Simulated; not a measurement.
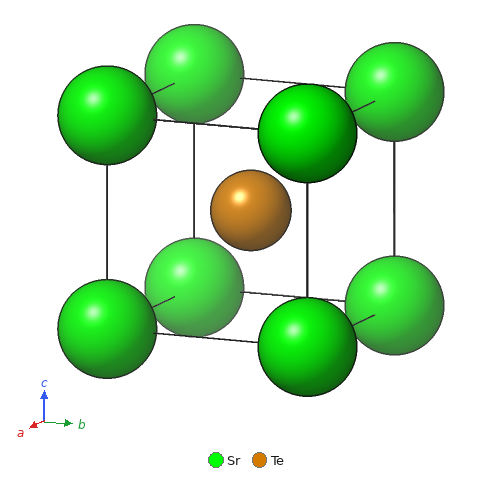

Structure drawing (spheres-only), viewed slightly off an axis. The wireframe shows the simulation cell.

```xyz
2
Lattice="4.0775 0.0000 0.0000 0.0000 4.0775 0.0000 0.0000 0.0000 4.0775" Properties=species:S:1:pos:R:3 pbc="T T T"
Sr    0.0000    0.0000    0.0000
Te    2.0387    2.0387    2.0387
```

Results below were computed with an electronic-structure code, DFT r2SCAN, scalar-relativistic, plane waves, PAW; the settings were plane waves up to 500 eV, 8×8×8 k-mesh, Gaussian smearing of 0.05 eV, no spin polarisation.

> What are the atomic charges by Bader's partition?

Sr +1.48 e; Te -1.48 e.

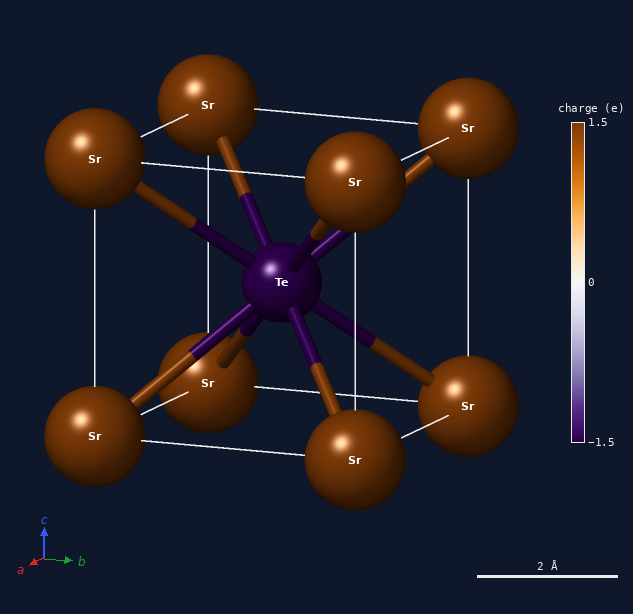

The atoms coloured by those charges.

The structure comes from a structure type filled with these elements by a generator (whether the compound takes this form wasn't checked). Earlier steps of the study may have refined or changed the cell and positions. It went into a calculation with the program.

Run time: the r2SCAN single point behind this (2 atoms in its input) needed 24 s (wall time) on 2 threads (processor not recorded). The command was `dft run input.yaml --threads 2 --pin off --max-ram 2662MiB --backend cpu --events-out ev --progress --plain --runs-dir out`. The program was a development build.
